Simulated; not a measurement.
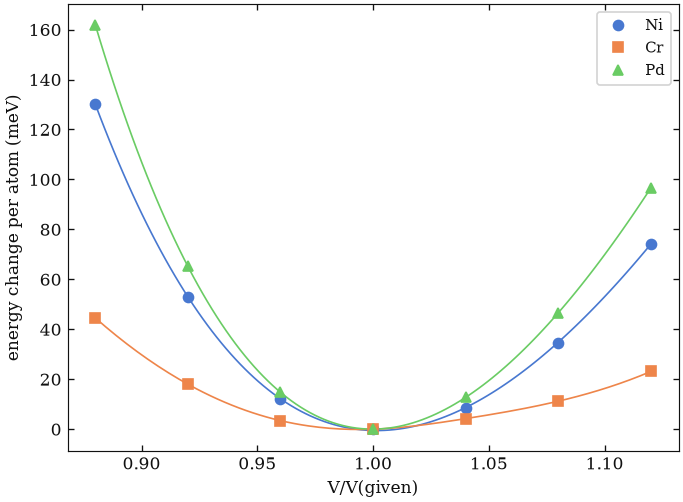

Plotted: energy change per atom against V/V(given), with one curve for each element, for Cr, Ni and Pd (all in space group P6_3/mmc (No. 194)).

Computed with an electronic-structure code: plane-wave DFT, scalar-relativistic PAW made under PBE with cores redone for the functional, no dispersion; the given relaxed cell is scaled uniformly, energy at zero smearing counts from the unscaled cell, pressure at the given Fermi-Dirac smearing is positive in compression. Level: r2SCAN, spin-polarised.

| setting | value |
| --- | --- |
| wave cutoff | 500 eV |
| smearing width | 0.05 eV |

Settings that differ: Ni: k mesh 16×16×5; Cr: k mesh 14×14×5; Pd: k mesh 15×15×4; V(given) differs: Ni 10.55 Å³/atom, Cr 14.23 Å³/atom, Pd 15.00 Å³/atom.

Question: For Ni: at which V/V(given) is the energy change per atom least?

Answer: The lowest computed point is at V/V(given) 1.00 (0 meV).

Question: For Cr: at which V/V(given) is the energy change per atom least?

Answer: The lowest computed point is at V/V(given) 1.00 (0.00 meV), and no other minimum shows.

Question: For Pd: where is the energy change per atom lowest, and are there other minima?

Answer: The lowest computed point is at V/V(given) 1.00 (0 meV), in a single well.

Limits of the calculation: search for a lower magnetic state is off.

Run times: 21 timed runs behind this (r2SCAN equation of state; inputs of 4 atoms) needed 79 s to 9.9 min of wall time each (median 1.9 min), on one thread of Intel Xeon Platinum 8259CL (Skylake/Cascade Lake). Launch command: `dft run input.yaml --threads 1 --pin off --max-ram 3584MiB --backend cpu --events-out ev --progress --plain --runs-dir out`. The hosts were shared, so the times are rough. The program was a development build.
